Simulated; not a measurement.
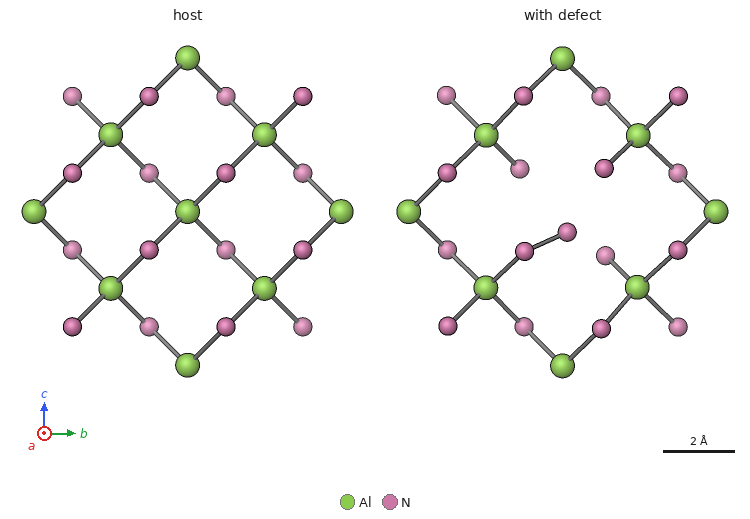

Left: perfect AlN. Right: the same region with one point defect, after relaxing the atoms in a supercell of 64 sites. Style: ball-and-stick. Shown: the atoms within 5.4 Å of one point, in a slice 3.4 Å thick across the line of sight, along the a axis.

Computed with DFT, PBEsol, PAW, plane waves. Set-up: plane-wave cutoff 420 eV; k-point mesh 1 × 1 × 1; mesh shifted by (0.25, 0.25, 0.25); no spin polarisation. Fermi-Dirac smearing of 0.01 eV. A uniform background neutralises the charged cell. The axes drawn are those of the host's conventional cell.

### Which defect is it?

An aluminium atom is replaced by nitrogen.

The charge state of the cell is −2.

### How does the lattice respond?

In the host the Al atom has 4 N at 1.90 Å; the N atom ends with 1 N at 1.46 Å. Of the host's atoms, a nitrogen atom moves furthest from its site, by 0.27 Å. The N atom itself moves about 0.84 Å from where it was put, the exact value depending on how a shift of the host is counted.

Limits of the set-up: the cell is charged, on a uniform background, and energies carry no finite-size correction.

Run time: the PBEsol relaxation behind this (64 atoms in its input) needed 46 s (wall time) on 7 threads of Arm Neoverse V2. The command was `dft run in.yaml --threads 7 --pin off --max-ram 13300MiB --runs-dir r --events-out ev --progress --plain`. The machine was shared, and the program was a development build.
